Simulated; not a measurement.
## Run report: LaP, band-structure calculation

System: LaP (Fm-3m, 2 atoms in the cell).
Method: DFT, PBE, all-electron PAW with datasets made for the crystal, scalar-relativistic, no spin polarisation.

It belongs to a series of runs on one base structure; here: datasets made for the crystal in place of LAPW. Figures and captions count atoms from 1; the log counts them from 0 in places.

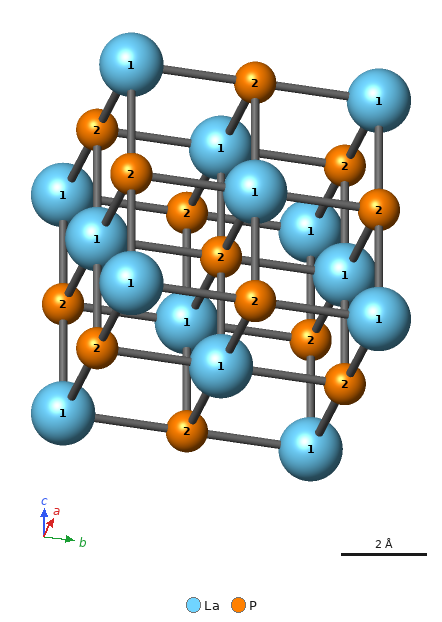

Figure 1. The input geometry (ball-and-stick view of the cell 4 times as large as that of the calculation, set on its symmetry axes, seen at an oblique angle; atoms are numbered from 1 in the order of the input). Near neighbours in the crystal (not all of them lie inside the picture): La has 6 P at 3.03 Å; P has 6 La at 3.03 Å.

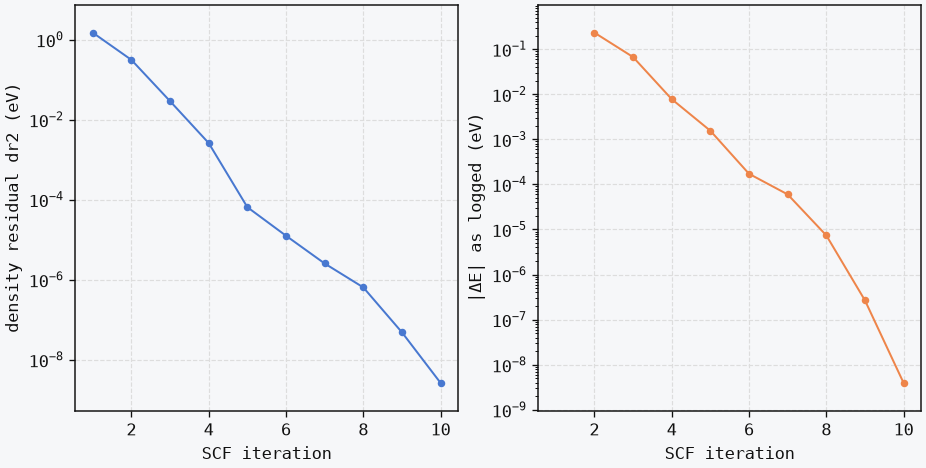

Figure 2. Convergence of the self-consistent field: density residual dr2 and size of the energy change against the SCF iteration. The residual falls at every step.

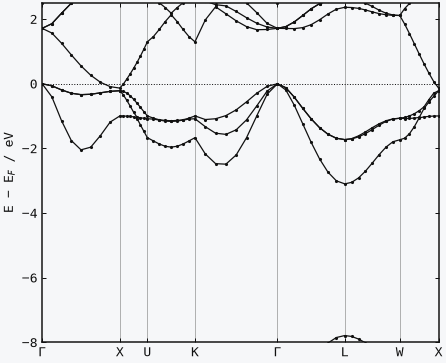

Figure 3. Band structure along Γ–X–U–K–Γ–L–W–X, with energies from the Fermi level. Bands cross the Fermi level: a metal at this level of theory.

These pictures come from the run below.

The input:
```yaml
crystal:
  lattice:
    - [0.0, 3.0260726366, 3.0260726366]
    - [3.0260726366, 0.0, 3.0260726366]
    - [3.0260726366, 3.0260726366, 0.0]
  atoms:
    - { symbol: La, position: [0.0, 0.0, 0.0] }
    - { symbol: P, position: [0.5, 0.5, 0.5] }
kpoints:
  mp_grid: { grid: [11, 11, 11] }
  band_path:
    path:
      - [0.0, 0.0, 0.0]
      - [0.5, 0.0, 0.5]
      - [0.625, 0.25, 0.625]
      - [0.375, 0.375, 0.75]
      - [0.0, 0.0, 0.0]
      - [0.5, 0.5, 0.5]
      - [0.5, 0.25, 0.75]
      - [0.5, 0.0, 0.5]
    npoints: 8
scf:
  occupations: { method: fermi_dirac, width: 0.08 }
hamiltonian:
  xc: pbe
  pseudopotentials: { kind: all_electron, datasets: crystal }
output:
  forces: true
  stress: true
  eigenvalues: true
  efg: { contact_densities: true }
```

Run as:
```bash
dft run input.yaml --threads 1 --pin off --max-ram 2048MiB --backend cpu --events-out ev --progress --plain --runs-dir out
```

The program's output:
```
hamiltonian.pseudopotentials.datasets: crystal makes datasets for this crystal and solves the spheres of its atoms anew in each pass: cutoff 260.0 eV, the density's 1040.0 eV; recipe 154e12d032b7.33, for an error of 0.50 meV an atom under PBE, 1.0 meV for the cell; an energy difference from a run of another recipe may be off by several times the error for the cell, under r2SCAN by more, where some 0.1 meV an atom stays at smaller errors; P in spheres of 1.376 Å, 5 of its electrons in bands; La in spheres of 1.376 Å, 11 of its electrons in bands
La: output.efg is read without spin–orbit coupling, which moves field gradients at and beside such atoms by some per cent and up to a factor of two; PAW files take it under magnetization.noncollinear and magnetization.spin_orbit
Engine: dft, aarch64-unknown-linux-gnu
Pseudopotentials: kind: all_electron
Pseudopotential: La, paw, valence charge 11, recommended cutoff 260 eV (normal), crystal/all_electron/pbe/scalar/gaussian/La, Koelling and Harmon's equation, gaussian nucleus
Pseudopotential: P, paw, valence charge 5, recommended cutoff 260 eV (normal), crystal/all_electron/pbe/scalar/gaussian/P, Koelling and Harmon's equation, gaussian nucleus
Functional definition: PBE
  parameter kappa = 0.804
  parameter beta = 0.06672455060314922
  exchange = pbe_x(kappa = kappa, mu = beta*pi^2/3)
  correlation = pbe_c(beta = beta)
Crystal: 2 atoms, lattice volume = 55.420 Å³
Basis set: ecut = 260 eV, 531 PW (Γ), exchange–correlation on 48×48×48 points (8 copies of the dense FFT grid, shifted against one another)
Bands: 12, of which v1, the nominal top of the filled ones, is band 8 counted from 1 (7 counted from 0)
Symmetry: 48 space group operations
Space group: Fm-3m (ITA 225), of the structure as read, at distance tolerance 3.8e-5 Å
k-points: 56 of 1331
Non-local potential: La, projectors of the file, l = 0: 2, l = 1: 2, l = 2: 1, l = 3: 2
Non-local potential: P, projectors of the file, l = 0: 1, l = 1: 1
PAW form: soft (Blöchl's): semilocal exchange-correlation on the pseudo side does not see the compensation charge
PAW one-centre angular grid: La, 590 points (default); XC on its mesh's 1849 points in the sphere
PAW one-centre angular grid: P, 110 points (default); XC on its mesh's 1991 points in the sphere
Initial density: superposition of atomic densities (neutral atoms: chi_scale 0, normalization atom)
Initial wavefunctions: pseudopotential atomic-orbital guess
Functional: x = pbe(κ = 0.804, μ = 0.2195149727645171), c = pbe(β = 0.06672455060314922)
iter 1 solved again at ethr=1.05e-2 eV; its pass at ethr=1.00e-1 eV (dr2=1.68e0 eV) is discarded
SCF iter   1: F=—  HF=-240420.657142 eV  |F-HF|=—  |Δ(HF+E_count)|=         —  Δρ=3.41e-2  dr2=1.49e0  ethr=1.05e-2  ⟨swp⟩=4.4  Hψ=3977  notcnv=0
preconditioner: auto → none  [insulator: Δε(μ)=0.472 eV  Ē_g=11.250 eV  σ=0.080 eV  W_gap=0.90  n_scr=14 (ndim 8)  ℏωp=18.7 eV  f_vac=0.000  D(μ)=0.02/eV (n_scr^D=0)  ε∞_Penn≈3.8]
SCF iter   2: F=—  HF=-240420.424110 eV  |F-HF|=—  |Δ(HF+E_count)|=   2.33e-1  Δρ=1.83e-2  dr2=3.11e-1  ethr=9.34e-3  ⟨swp⟩=4.3  Hψ=1993  notcnv=0  defer=7
iter 3 solved again at ethr=1.76e-4 eV; its pass at ethr=1.95e-3 eV (dr2=2.82e-2 eV) is discarded
SCF iter   3: F=—  HF=-240420.357147 eV  |F-HF|=—  |Δ(HF+E_count)|=   6.70e-2  Δρ=6.74e-3  dr2=2.89e-2  ethr=1.76e-4  ⟨swp⟩=3.4  Hψ=3822  notcnv=0  defer=64
SCF iter   4: F=—  HF=-240420.364944 eV  |F-HF|=—  |Δ(HF+E_count)|=   7.80e-3  Δρ=1.68e-3  dr2=2.59e-3  ethr=1.76e-4  ⟨swp⟩=3.5  Hψ=1439  notcnv=0  defer=39
SCF iter   5: F=—  HF=-240420.366490 eV  |F-HF|=—  |Δ(HF+E_count)|=   1.55e-3  Δρ=3.34e-4  dr2=6.47e-5  ethr=1.62e-5  ⟨swp⟩=4.1  Hψ=1657  notcnv=0  defer=21
SCF iter   6: F=—  HF=-240420.366662 eV  |F-HF|=—  |Δ(HF+E_count)|=   1.72e-4  Δρ=1.78e-4  dr2=1.25e-5  ethr=4.04e-7  ⟨swp⟩=4.4  Hψ=2198  notcnv=0  defer=12
SCF iter   7: F=—  HF=-240420.366722 eV  |F-HF|=—  |Δ(HF+E_count)|=   6.00e-5  Δρ=6.42e-5  dr2=2.53e-6  ethr=7.82e-8  ⟨swp⟩=3.2  Hψ=1271  notcnv=0  defer=9
SCF iter   8: F=—  HF=-240420.366729 eV  |F-HF|=—  |Δ(HF+E_count)|=   7.39e-6  Δρ=4.28e-5  dr2=6.39e-7  ethr=1.58e-8  ⟨swp⟩=4.1  Hψ=1392  notcnv=0  defer=3
SCF iter   9: F=—  HF=-240420.366730 eV  |F-HF|=—  |Δ(HF+E_count)|=   2.67e-7  Δρ=1.01e-5  dr2=4.81e-8  ethr=3.99e-9  ⟨swp⟩=2.8  Hψ=1197  notcnv=0  defer=1
SCF iter  10: F=-240420.366730 eV  HF=-240420.366730 eV  |F-HF|=2.07e-9  |Δ(HF+E_count)|=   3.93e-9  Δρ=2.06e-6  dr2=2.61e-9  ethr=3.00e-10  ⟨swp⟩=4.0  Hψ=1719  notcnv=0  defer=1
SCF 1 converged in 10 iterations: F = -240420.366730 eV  dr2 = 2.61e-9
  Residual-converged pass: ⟨swp⟩=4.9  Hψ=2058  notcnv=0  max |occ|·‖R‖ = 5.2e-6 eV (tolerance 5.3e-6 eV)  dr2=2.69e-9  dr2_onsite=2.56e-9  max |Δocc| = 2.7e-9
  greatest PAW one-centre occupation: 0.969 electrons in one spin orbital (limit 2), on the La atom at site 0 (counted from 0), in its partial waves of l = 0
NSCF: frozen V_eff on 57 k-points
SCF converged after 10 iterations
Free energy (F): -240420.366730 eV
Harris-Foulkes:  -240420.366730 eV  (|F-HF|=2.07e-9)
Internal energy: -240420.362610 eV  (E = F + TS)
E sigma→0 (E₀):  -240420.364670 eV
Entropy (-TS):   -0.004120 eV (-2.060 meV/atom)
Past the cutoff: the bands carry plane waves up to 1.75 times it, of which those up to 1.5 times it add -0.000089 eV an atom, each by itself; the spheres take 0.000055 eV an atom off the energy for waves past 1.75 times it
By the cutoff:   a pressure is off by up to 0.004 GPa (1.2 times the spheres' own share and the shells' term, over an atom's volume, and 0.004 GPa: a bound that held against runs at twice the plane waves)
Past the cutoffs: a stress includes 0.0003 GPa for waves and charges beyond them, in addition to the slope of what the spheres take
In the spheres:  the bands' charges fall short by 7.3e-7 e at most (sound up to 1e-3)
Fermi energy:    11.278975 eV
--- Per-component energies (eV) ---
  E_band       = -2.288795
  E_kinetic    = 314.594912
  E_local      = -278.941805  (includes V_loc(G=0)·N_el)
  E_nonlocal   = -40.313483
  E_hartree    = 125.384122
  E_xc         = -203.770434
  E_vxc        = -261.081701  (∫ρ·V_xc dr)
  E_paw        = -240867.091310  (= ΣΔE_a)
  E_vpaw       = -1456.018552  (= ΣTr[D̂ρ^β])
  E_ewald      = -938.929139
  E_smearing   = -0.004120  (= −TS)
  E_closure    = 1468.704527  (closes the sum)
  Σ components = -240420.366730   (vs F -240420.366730, Δ=0.00e0)
  The terms above E_closure are by the made datasets' own strengths, without shells solved beside the bands.
--- Forces (eV/Å), atoms counted from 1 ---
  atom   1  La    -0.00000000     0.00000000     0.00000000
  atom   2  P      0.00000000    -0.00000000    -0.00000000
  max |Σ_I F_I| component: 5.59e-31 eV/Å
--- Stress (GPa, compression-positive) ---
        0.024418      -0.000000      -0.000000
       -0.000000       0.024418       0.000000
       -0.000000       0.000000       0.024418
  P = ⅓ Tr σ = 0.0244 GPa (0.244 kbar)
--- PAW observables at the nuclei: V_zz in 10²¹ V/m², potentials from the cell's mean, atoms counted from 1 ---
  atom   1  La V_zz =    +0.000000   η = 0.0000   by run symmetry: forbidden
            electrostatic potential = -9874.399717 V   contact ρ = 2246645.361094 e/Å³
  atom   2  P  V_zz =    +0.000000   η = 0.0000   by run symmetry: forbidden
            electrostatic potential = -1498.267530 V   contact ρ = 16033.552428 e/Å³
--- Band table (eV; the first three rows and the last of 56) ---
  k-point 0: bands = ["-20.6031", "-4.1259", "-4.1259", "-4.1259", "2.0540", "11.2796", "11.2796", "11.2796", "12.9932", "12.9932"]
  k-point 1: bands = ["-20.5996", "-4.1846", "-4.1299", "-4.1299", "2.1625", "10.8944", "11.0366", "11.0366", "12.9853", "13.1041"]
  k-point 2: bands = ["-20.5899", "-4.3351", "-4.1403", "-4.1403", "2.4541", "10.0960", "10.5514", "10.5514", "13.0104", "13.3715"]
  k-point 55: bands = ["-20.5439", "-4.4751", "-4.4706", "-4.3332", "2.8322", "9.5039", "10.1926", "10.2002", "13.2209", "13.5573"]
```

Key numbers:

| quantity | value |
| --- | --- |
| outcome | converged |
| space group (tolerance 0.01 Å) | Fm-3m (225) |
| electrons in bands | 16 |
| free energy | −240420.3667 eV |
| Fermi energy | 11.279 eV |
| pressure | 0.02 GPa |
| field gradient V_zz (10²¹ V/m²) | zero at all sites |
| electronic character | metal |
| largest force (length of the vector) | under 0.001 eV/Å |
| hardware | 1 thread of Arm Neoverse V1, 24 GiB of memory available, shared host |
| wall time | 13 s |
| peak memory | 0.44 GiB |

Notes:

Warnings of the run: the field gradients leave out spin–orbit coupling.
